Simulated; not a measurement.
## Electronic structure of InGa3As4 in real space

The calculation's input:

```
crystal:
  lattice:
    - [4.08024169, 0.0, 0.0]
    - [0.0, 8.1749279927, 0.0]
    - [0.0, 0.0, 5.7794251149]
  atoms:
    - { symbol: Ga, position: [0.0, 0.7582199645, -0.0001614308] }
    - { symbol: As, position: [0.5, 0.762761729, 0.2403125228] }
    - { symbol: Ga, position: [0.5, 0.0, 0.4980438959] }
    - { symbol: As, position: [0.0, 0.0, 0.7413020089] }
    - { symbol: Ga, position: [0.0, 0.2417800355, -0.0001614308] }
    - { symbol: As, position: [0.5, 0.237238271, 0.2403125228] }
    - { symbol: In, position: [0.5, 0.5, 0.5004152504] }
    - { symbol: As, position: [0.0, 0.5, 0.779936661] }
kpoints:
  mp_grid: { grid: [6, 4, 4] }
  band_path:
    path:
      - [0.0, 0.0, 0.0]
      - [0.5, 0.0, 0.0]
      - [0.5, 0.5, 0.0]
      - [0.0, 0.5, 0.0]
      - [0.0, 0.0, 0.5]
      - [0.5, 0.0, 0.5]
      - [0.5, 0.5, 0.5]
      - [0.0, 0.5, 0.5]
    npoints: 1
hamiltonian:
  xc: pbe
scf:
  occupations: { method: fermi_dirac, width: 0.02 }
  n_extra_bands: 12
magnetization:
  noncollinear: true
  spin_orbit: true
output:
  forces: true
  stress: true
  eigenvalues: true
  write_density: true
  write_potential: true
  elf: true
  volumetric_format: npy
```

Launched as:

```sh
dft run input.yaml --threads 4 --pin off --max-ram 6451MiB --backend cpu --events-out ev --progress --plain --runs-dir out
```

Below, planes, directions and counts refer to the conventional cell (a = 4.08 Å, b = 8.17 Å, c = 5.78 Å, α = 90.00°, β = 90.00°, γ = 90.00°).

Space group Pmm2; started from the ordered alloy on zincblende lattice prototype, which need not be the ambient phase; computed pressure about 3 GPa in this cell.

The calculation used an electronic-structure code, DFT, PBE with spin-orbit coupling, plane waves, PAW.

The density is the valence pseudo-density of a PAW calculation; it isn't the true density close to the nuclei.

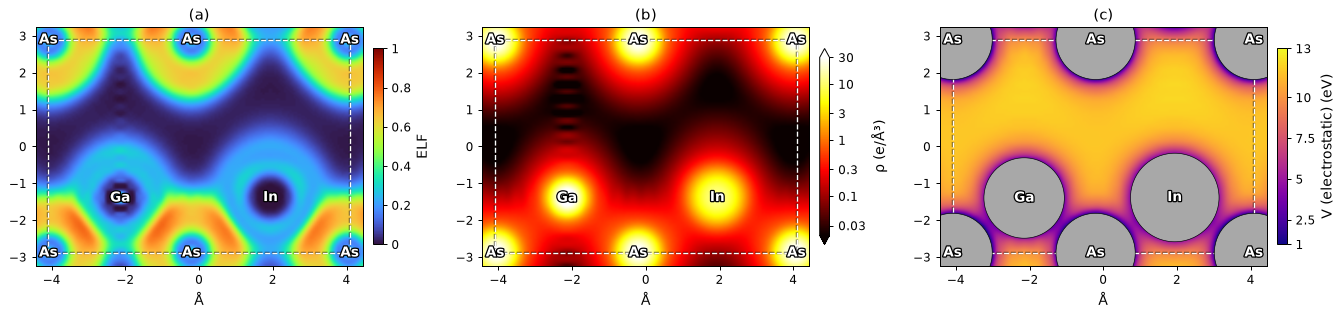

Figure 1. (a) electron localisation function; (b) valence electron density; (c) electrostatic potential energy of an electron on the (100) plane of the conventional cell. Grey discs cover the atomic cores in the potential map.

### Interpret the plot.

The plane passes through As, Ga and In nuclei.
Ga–As (2.45 Å): ρ at the midpoint is about 0.5 e/Å³; the ELF peaks at about 0.80 between the atoms; a covalent bond.
In–As (2.62 Å): ρ is about 0.42 e/Å³ halfway; the ELF peaks at about 0.75 between the atoms: a covalent bond.
The density dies away to nearly zero in the voids.
Outside the cores the potential energy rises away from the atoms and is highest about 2.3 Å from the nearest atoms; its zero is arbitrary.

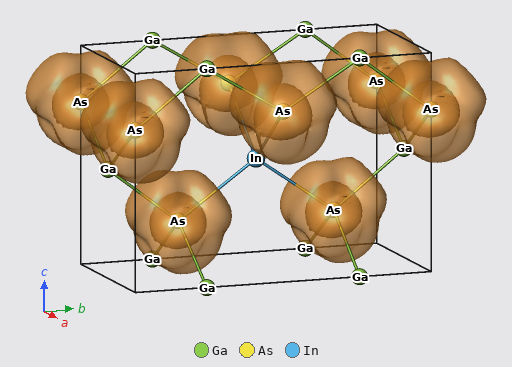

Figure 2. Isosurface of the ELF at 0.6 (orange), seen at an oblique angle. Only the valence region is drawn (cores and ρ < 0.01 e/Å³ removed). Sticks mark near contacts.

### Where are the electrons localised?

The surface consists of four regions on As in which the atom's valence shell and bonds are merged, counted in one cell of 8 atoms. Any copies at cell faces, edges or corners count once.


 In–As (2.60 Å): the ELF peaks at about 0.75 between the atoms: a shared electron pair.

The run behind this (8 atoms in its input) took 2.7 min (wall time) on 4 threads of Arm Neoverse V2, with a peak memory of 2.9 GiB. The host was shared with other jobs. The program was a development build.
